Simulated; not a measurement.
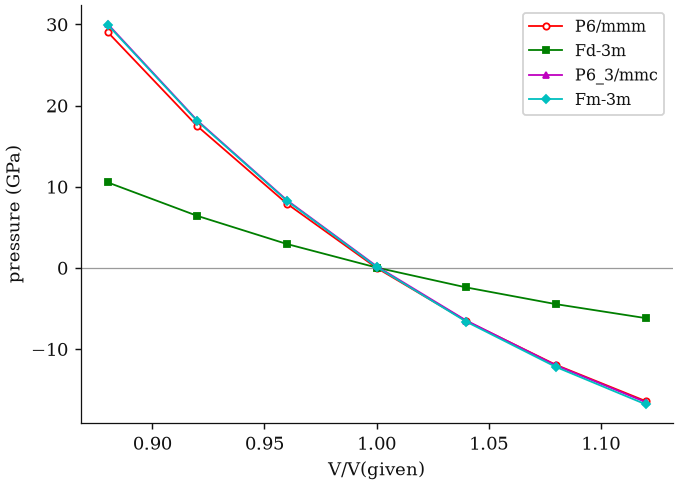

Caption: Pressure against V/V(given), with one curve for each structure, for Ta.

Settings that differ: P6/mmm: k mesh 9×9×13; Fd-3m: k mesh 10×10×10; P6_3/mmc: k mesh 14×14×7; Fm-3m: k mesh 14×14×14; V(given) differs: P6/mmm 18.89 Å³/atom, Fd-3m 29.01 Å³/atom, P6_3/mmc 18.98 Å³/atom, Fm-3m 19.06 Å³/atom.

The fitted equilibrium volumes, smallest first, are P6/mmm 18.88, P6_3/mmc 18.98, Fm-3m 19.06, Fd-3m 28.96 Å³/atom. The fitted bulk moduli, smallest first, are Fd-3m 67, P6/mmm 179, P6_3/mmc 184, Fm-3m 185 GPa. For P6/mmm, the pressure falls from 29.07 GPa at V/V(given) 0.88 to −16.41 GPa at 1.12, and changes sign near 1.00. For Fd-3m, the pressure falls from 10.54 GPa at V/V(given) 0.88 to −6.19 GPa at 1.12, and changes sign near 1.00. For P6_3/mmc, the pressure falls from 30.07 GPa at V/V(given) 0.88 to −16.54 GPa at 1.12, and changes sign near 1.00.

How it was computed, with an electronic-structure code: plane-wave DFT, scalar-relativistic PAW made under PBE with cores redone for the functional, no dispersion; the given relaxed cell is scaled uniformly, energy at zero smearing counts from the unscaled cell, pressure at the given Fermi-Dirac smearing is positive in compression. Level: revPBE, no spin polarisation.

wave cutoff 420 eV; smearing width 0.1 eV.

Time and hardware: 28 timed runs behind this (revPBE equation of state) needed 0.73 to 3.5 s of wall time each (median 1 s), on 2 threads of Arm Neoverse V2 (where recorded). Some hosts were shared, and the program was a development build.
